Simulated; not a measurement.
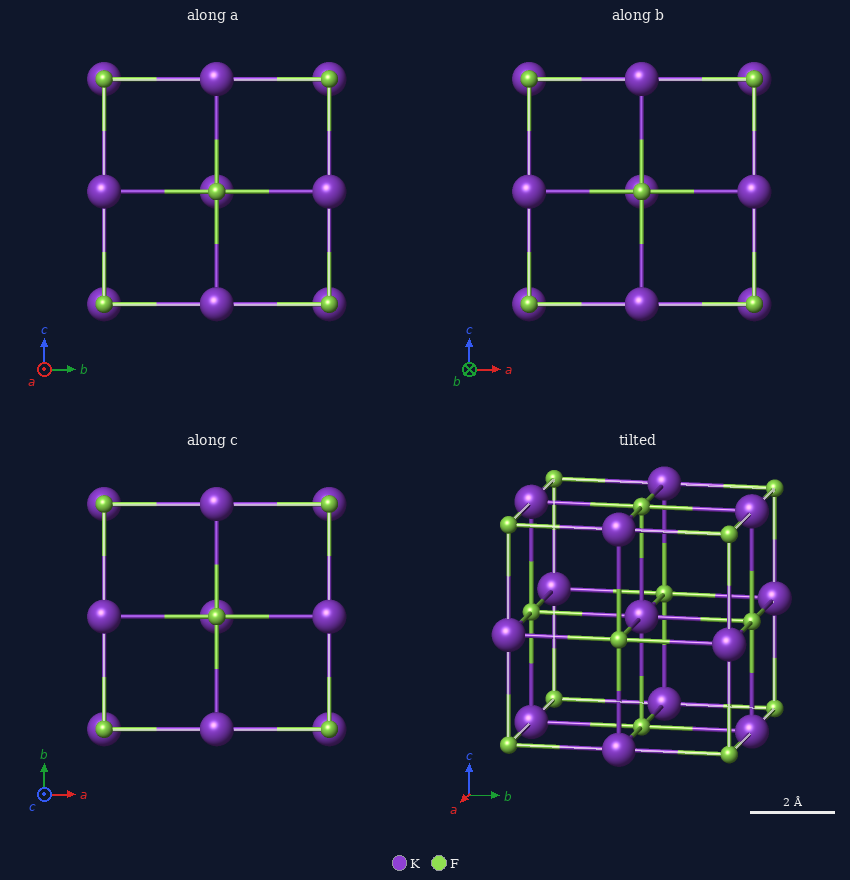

Ball-and-stick drawing of the structure, looking along the a axis, along the b axis, along the c axis and slightly off an axis. The frame is the conventional unit cell; atoms at its boundary are shown with their periodic copies.

Lattice parameters: a = 5.421 Å, b = 5.421 Å, c = 5.421 Å, α = 90.00°, β = 90.00°, γ = 90.00°.

Give the structure in the form of a table of Wyckoff sites.

Answer. Space group Fm-3m (No. 225).
| atom | site | x | y | z |
| --- | --- | --- | --- | --- |
| K | 4b | 0.5000 | 0.0000 | 0.0000 |
| F | 4a | 0.0000 | 0.0000 | 0.0000 |

The model was built from a structure as deposited in the Crystallography Open Database. Earlier steps of the study may have refined or changed the cell and positions. It was run through an electronic-structure code as a DFT input.

Time and hardware: the r2SCAN single point behind this (2 atoms in its input) took 17 s (wall time) on one thread of Intel Xeon Platinum 8259CL (Skylake/Cascade Lake), with a peak memory of 0.53 GiB. The host was shared with other jobs. The program was a development build.
